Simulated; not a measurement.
TeMoS: several calculations on one system

### Relaxation

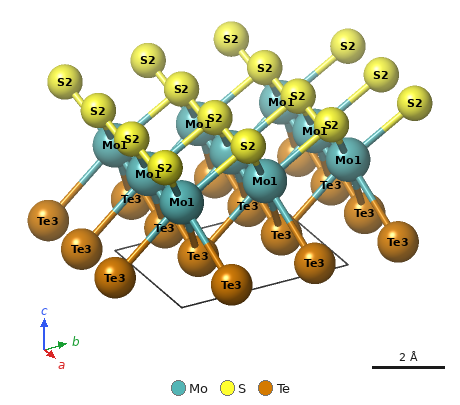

Starting structure of a slab of composition TeMoS. A ball-and-stick model of the 2 × 2 repeat of the cell, outlined in the plane, without the vacuum, seen slightly off an axis.

Case: biaxial strain +0.020, atoms relaxed.

The calculation used DFT PBE+D3(BJ), scalar-relativistic, plane waves, PAW.

Input file:
```yaml
crystal:
  lattice:
    - [3.3431750142, 0.0, 0.0]
    - [-1.6715875071, 2.8952744916, 0.0]
    - [0.0, 0.0, 32.0]
  atoms:
    - { symbol: Mo, position: [0.0, 0.0, 0.5056750048] }
    - { symbol: S, position: [0.3333333333, 0.6666666667, 0.5519165772] }
    - { symbol: Te, position: [0.6666666667, 0.3333333333, 0.442408418] }
  periodic: [true, true, false]
basis:
  ecutwfc: 420
kpoints:
  mp_grid: { grid: [12, 12, 1] }
  band_path:
    path:
      - [0, 0, 0]
      - [0.5, 0, 0]
      - [0.3333333333333, 0.3333333333333, 0]
      - [0, 0, 0]
    npoints: 8
hamiltonian:
  xc: pbe
  dispersion: d3bj
scf:
  occupations: { method: gaussian, width: 0.02 }
output:
  forces: true
  stress: true
  eigenvalues: true
  write_density: true
  write_potential: true
  elf: true
  volumetric_format: npy
relax:
  adjacent_minimum: "off"
  f_tol: 0.01
  max_steps: 40
```

Command:
```bash
dft run input.yaml --threads 2 --pin off --max-ram 6144MiB --backend cpu --events-out ev --progress --plain --runs-dir out
```

Question: Predict the outcome.

Answer: The energy falls by 12.9 meV per cell of the calculation in 3 accepted moves (4 points after the start). Largest force component: 0.45 eV/Å at the start, under 0.0001 eV/Å at the end. The line search rejected the trial step at point 1 of the run, counted from 0. S2 moves most relative to the layer's centre: 0.033 Å along the normal (−c). By element the largest moves are S 0.033 Å, Te 0.032 Å, Mo 0.001 Å. The lattice vectors keep their values. Some distances before and after: Mo1–Te3 2.797 → 2.775 Å, Mo1–S2 2.432 → 2.412 Å.

History of the run:

| step | E − E(0), meV/atom | largest force component, eV/Å | note |
| --- | --- | --- | --- |
| 0 | 0.00 | 0.4489 |  |
| 1 | 3.68 | 0.7091 | rejected |
| 2 | -4.27 | 0.0501 |  |
| 3 | -4.30 | 0.0116 |  |
| 4 | -4.30 | 0.0001 |  |

Final geometry:

```xyz
3
Lattice="3.3432 0.0000 0.0000 -1.6716 2.8953 0.0000 0.0000 0.0000 32.0000" Properties=species:S:1:pos:R:3 pbc="T T T"
Mo    0.0000    0.0000   16.1825
S     0.0000    1.9302   17.6284
Te    1.6716    0.9651   14.1892
```

### Relaxation

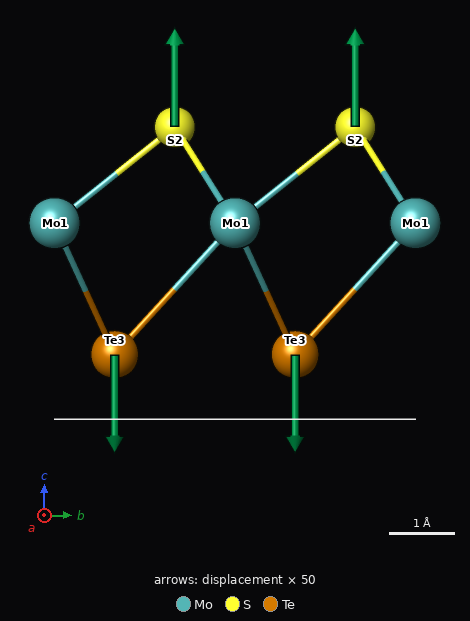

A relaxation of a slab of composition TeMoS. The starting structure is drawn; green arrows show the displacements, 50 times their true length.

Style: ball-and-stick. Shown: the 2 × 2 repeat of the cell, outlined in the plane, without the vacuum, along the a axis.

Case: biaxial strain -0.020, atoms relaxed.

All numbers below come from an electronic-structure code, DFT PBE+D3(BJ), scalar-relativistic, plane waves, PAW. Settings: plane-wave cutoff 420 eV; k-point mesh 12 × 12 × 1; occupations gaussian; smearing width 0.02 eV; no spin polarisation; atoms relaxed in a fixed cell; force threshold 0.01 eV/Å; at most 40 steps.

Q: What did the optimiser do to the structure, and how much energy did it gain?

A: The energy falls by 13.4 meV per cell of the calculation in 3 accepted moves (4 points after the start). Largest force component: 0.51 eV/Å at the start, 0.00022 eV/Å at the end. The line search rejected the trial step at point 1 of the run, counted from 0. The largest moves relative to the layer's centre, 0.031 Å, are those of S2 and Te3. S2 goes along the normal (+c). Largest moves by element: S 0.031 Å, Te 0.031 Å. Mo stays in place. The cell doesn't change. Near-neighbour distances that change, for instance: Mo1–Te3 2.746 → 2.768 Å, Mo1–S2 2.372 → 2.392 Å.

### A change

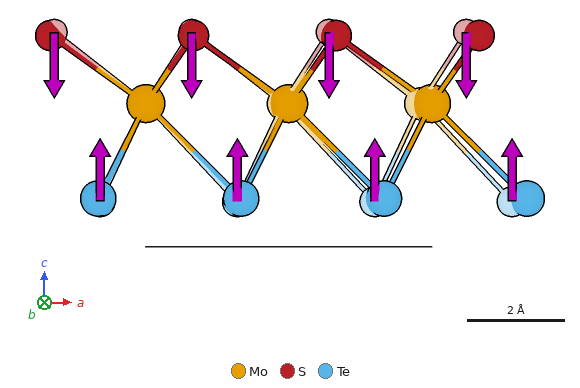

A slab of composition TeMoS, drawn pale, and a changed version of it, drawn solid. The purple arrows show how the atoms are displaced (without the part that the change of the cell carries along), magnified 20 times. A ball-and-stick model of the 2 × 2 repeat of the cell, outlined in the plane, without the vacuum, seen along the b axis.

Theory: DFT PBE+D3(BJ), scalar-relativistic, plane waves, PAW. (plane-wave cutoff 420 eV; k-point mesh 12 × 12 × 1; occupations gaussian; smearing width 0.02 eV; no spin polarisation)

### Describe the change and its computed effect.

The sheet is strained in its plane (biaxially) by +4.0 %. The atoms are relaxed. The energy rises by 29.7 meV per atom. In the plane the drawn cell goes a 6.555 → 6.817 Å (+4.0 %), b 6.555 → 6.817 Å (+4.0 %). The atom that moves furthest relative to the cell and the layer's centre is the S atom (0.069 Å along the normal (−c)). By element the largest moves are S 0.069 Å, Te 0.066 Å, Mo 0.003 Å. Among the bonded contacts that change: Mo–S 2.402 → 2.420 Å, Mo–Te 2.771 → 2.778 Å. The space group stays P3m1 (No. 156).

Wall-clock times with 3 atoms in the input, where recorded: PBE+D3(BJ) cell relaxation, 12 s; PBE+D3(BJ) relaxation (3 runs), 13 to 15 s each. They ran on 2 threads (processor not recorded). The times give a sense of scale, and aren't a controlled comparison. The program was a development build.
